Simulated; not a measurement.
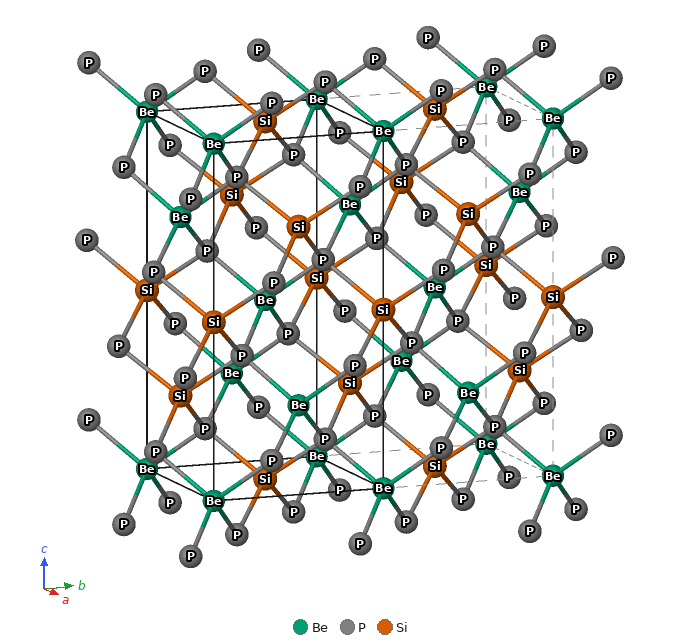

System BeSiP₂ (space group I-42d, No. 122); source of the atomic positions: the geometry relaxed with the program, DFT, PBE, plane waves, PAW; the starting structure was generated, so it need not be a known form of this composition.

Bonds are taken as Be–P below 2.4 Å and P–Si below 2.6 Å. Atoms with one bond or none are removed and atoms with two bonds are replaced by edges, until no such atom is left.

Question: What kind of net remains, and which atoms are its nodes?

Answer: A uninodal 4-connected, three-periodic net: Be, P and Si are 4-connected nodes.

Question: Which named net is it?

Answer: It is the dia net, known from diamond, zinc blende and cristobalite.

Question: Is the net interpenetrated?

Answer: It is a single net, without interpenetration.

Question: Give the point symbol of each node (shortest cycle at each angle).

Answer: Be, P and Si: 6^6.

Question: Give the first five terms of the coordination sequence (nodes one, two, three … edges away).

Answer: Be, P and Si: 4, 12, 24, 42, 64.

The simplified net, drawn on the atoms' positions. Nodes are coloured by element. Edges to nodes outside the piece are drawn as stubs.

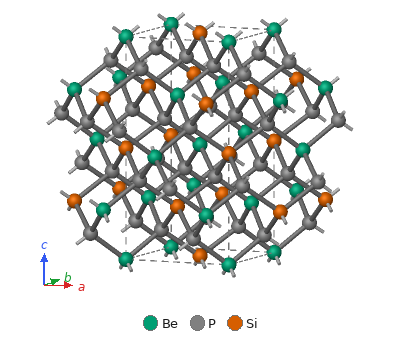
